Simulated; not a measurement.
# Tungsten, simple cubic under RPBE: structure, energy and stiffness

Aim: take tungsten in the simple cubic structure, relax it, solve it on a dense k-mesh, then scale the cell to 7 volumes from 88 to 112 % of the relaxed one and try a fit of the equation of state. Spin polarisation is left out. The k-meshes are 12×12×12 for the relaxation; 19×19×19 for the dense run; 13×13×13 for the volumes.

This is W in the simple cubic structure; at room conditions it is bcc.

Computed with an electronic-structure code (DFT RPBE, plane waves (420 eV) with PAW, scalar-relativistic; PBE-made PAW files, unless a step says otherwise).

### Step 1. The starting structure

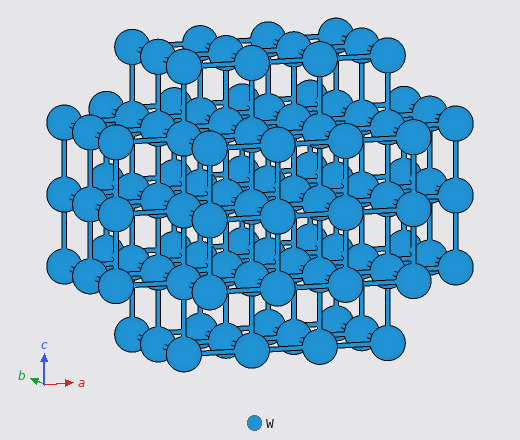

Start, viewed slightly off an axis; tungsten blue. 3×2×2 cells are drawn. Any atoms on the faces are drawn again on the opposite ones, and bonded neighbours outside are added.

Coordinates:

```
CELL_PARAMETERS angstrom
2.57708 0.00000 0.00000
0.00000 2.57708 0.00000
0.00000 0.00000 2.57708
ATOMIC_POSITIONS crystal
W 0.00000 0.00000 0.00000
```

### Step 2. Relaxing cell and atoms

input.yaml reads:

```yaml
crystal:
  lattice:
    - [2.5770789429, 0.0, 0.0]
    - [0.0, 2.5770789429, 0.0]
    - [0.0, 0.0, 2.5770789429]
  atoms:
    - { symbol: W, position: [0.0, 0.0, 0.0] }
hamiltonian:
  xc: rpbe
  pseudopotentials:
    kind: paw
    paw:
      W: "pseudopotentials/W.paw"
basis:
  ecutwfc: 420
  fft_grid_basis: typed
kpoints:
  mp_grid: { grid: [12, 12, 12], shift: [0, 0, 0] }
magnetization:
  spin_polarized: false
scf:
  occupations: { method: fermi_dirac, width: 0.1 }
relax:
  max_steps: 60
  f_tol: 0.01
  cell: {}
output:
  write_density: true
  write_potential: true
  elf: true
  volumetric_format: npy
```

Further steps of the session: Dense single point; The cell scaled to 88 % of its volume; The cell scaled to 92 % of its volume; The cell scaled to 96 % of its volume; The cell scaled to 100 % of its volume; The cell scaled to 104 % of its volume; The cell scaled to 108 % of its volume; The cell scaled to 112 % of its volume.

What does the calculation give? Wanted: space group; conventional cell; volume; shortest distance; gap on the mesh; relative to bcc; highest ELF outside the cores; V₀, B₀, B₀′.

**Answer**, as computed:

```
                      quantity                               value
space group (spins left aside)                     Pm-3m (No. 221)
             conventional cell                         a = 2.650 Å
                        volume                      18.611 Å³/atom
             shortest distance                             2.650 Å
               gap on the mesh        none (levels filled in part)
               relative to bcc                      +1434 meV/atom
 highest ELF outside the cores  0.51, 1.87 Å from the nearest atom
                   V₀, B₀, B₀′        18.528 Å³/atom, 207 GPa, 4.3
```

What this shows: From the guessed start the volume grew by 8.7 % in 6 steps. It lies 1434 meV/atom above the element's reference form at the same level (bcc, from a run of its own). No gap shows: it is a metal or semimetal at this level. The fitted modulus is 207 GPa. Relaxation kept the symmetry; phonons were not checked.

Time and hardware: 9 timed runs behind this took 0.47 to 1.9 s of wall time each (median 0.65 s), on 2 threads (processor not recorded). Of these: RPBE equation of state (7 runs), 0.47 to 0.68 s each; RPBE relaxation, 1.9 s. Each time covers all that its run computed. The program was a development build.
